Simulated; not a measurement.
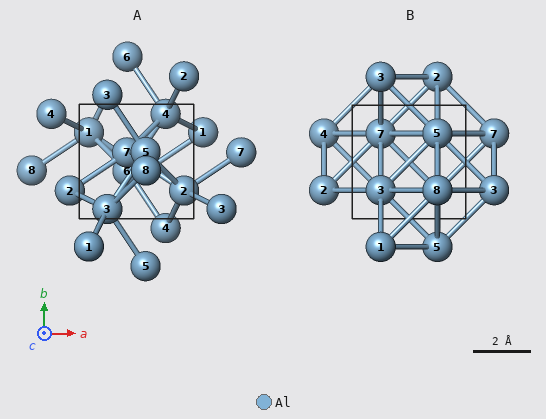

Two geometries of crystalline Al (a generated structure, set up in P4_3) (coarse preliminary run), drawn at one scale. One is the start of a relaxation, the other its converged end. The picture is a ball-and-stick view of the cell of the calculation, seen along the c axis.

All numbers below come from an electronic-structure code, DFT PBE, scalar-relativistic, plane waves, PAW. Set-up: plane-wave cutoff 420 eV; k-point mesh 4 × 4 × 2; occupations gaussian; smearing width 0.1 eV; no spin polarisation; cell and atoms relaxed; force threshold 0.04 eV/Å; at most 70 steps.

> Which geometry has the lower energy?

Structure B is the relaxed one. The largest moves relative to the cell, 1.00 Å, are those of Al5, Al6, Al7 and Al8. Al6 goes roughly along [−3 −3 1]. The drawn cell changes as follows: a = b 4.032 → 4.002 Å (−0.7 %), c 8.831 → 8.245 Å (−6.6 %); the volume changes by −8.0 %. Among the contacts that change: Al5–Al7 4.035 → 2.873 Å, Al1–Al3 3.553 → 2.873 Å, Al1–Al5 3.530 → 2.875 Å, Al1–Al5 (another image) 3.510 → 2.873 Å. Bond angles that change, for instance: Al3–Al1–Al6 132.2° → 179.9°, Al6–Al1–Al8 107.3° → 60.5°, Al3–Al1–Al8 82.7° → 119.5°. The space group (tolerance 0.01 Å) goes from P4_3 (No. 78) to I4/mmm (No. 139). After 10 accepted moves (13 points after the start) the energy has fallen by 650 meV per atom. The largest force component goes from 1.5 to 0.0048 eV/Å. Pressure: 16.31 GPa at the start and −0.05 GPa at the end. The line search rejected the trial steps at points 8, 9 of the run, counted from 0. At 1 point the geometry stayed and the basis and grid were re-selected for the new cell (energy shift of 0.3 meV per atom at most each time).

Limits of the set-up: the k-point mesh may be coarse for a cell with partly filled bands.

The PBE cell relaxation behind this (8 atoms in its input) needed 45 s of wall time on one thread of Arm Neoverse V1, with a peak memory of 0.31 GiB. Command: `dft run input.yaml --threads 1 --pin off --max-ram 2560MiB --backend cpu --events-out ev --progress --plain --runs-dir out`. The host was shared with other jobs. The program was a development build.
